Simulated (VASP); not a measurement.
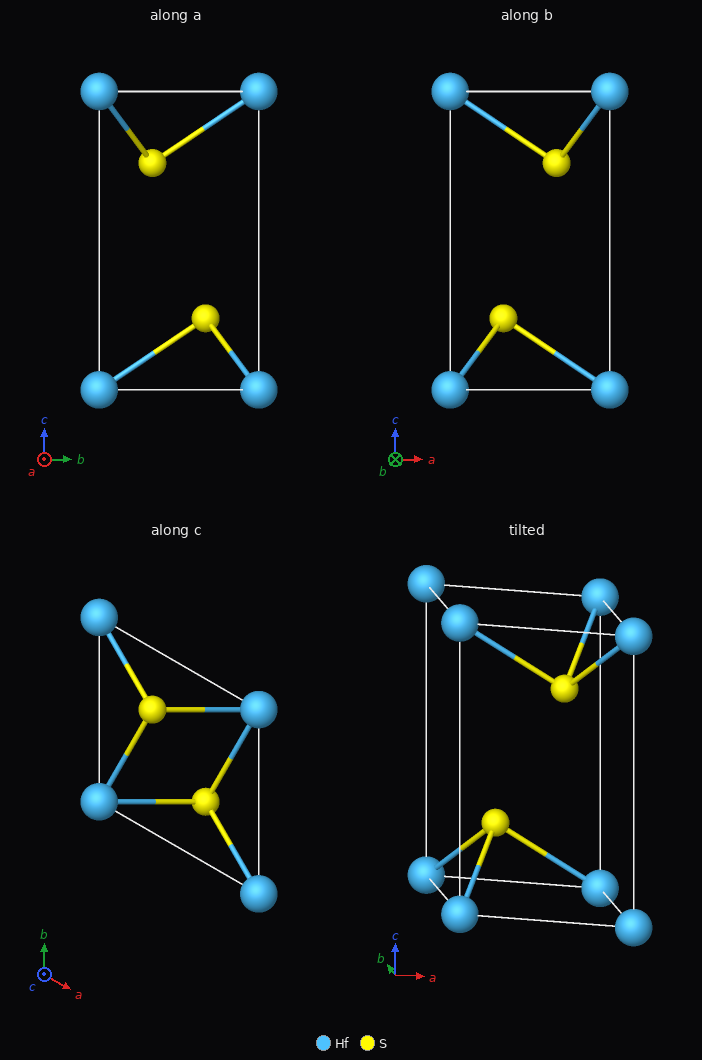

Ball-and-stick drawing of the structure, looking along the a axis, along the b axis, along the c axis and slightly off an axis. The edges of the conventional unit cell are marked.

Lattice parameters: a = 3.6666 Å, b = 3.6666 Å, c = 5.9371 Å, α = 90.000°, β = 90.000°, γ = 120.000°.

### Convert the drawing into a CIF with its space group and independent sites, with free fractional coordinates to two decimals.

```cif
data_structure
_symmetry_space_group_name_H-M 'P -3 m 1'
_symmetry_Int_Tables_number 164
_cell_length_a 3.6666
_cell_length_b 3.6666
_cell_length_c 5.9371
_cell_angle_alpha 90.000
_cell_angle_beta 90.000
_cell_angle_gamma 120.000
_cell_volume 69.12
loop_
_atom_site_label
_atom_site_type_symbol
_atom_site_symmetry_multiplicity
_atom_site_Wyckoff_symbol
_atom_site_fract_x
_atom_site_fract_y
_atom_site_fract_z
_atom_site_occupancy
Hf1 Hf 1 a 0.00 0.00 0.00 1
S1 S 2 d 0.3333 0.6667 0.24 1
```

Its origin is a structure type filled with these elements by a generator (whether the compound takes this form wasn't checked). The cell was then strained or its atoms displaced on purpose. VASP was used for an electronic-structure calculation on it.

The PBE single point behind this (3 atoms in its input) took 76 s of wall time on one MPI rank of Intel Xeon Platinum 8488C. The command was `mpirun -np 1 vasp_std`. The host was shared with other jobs.
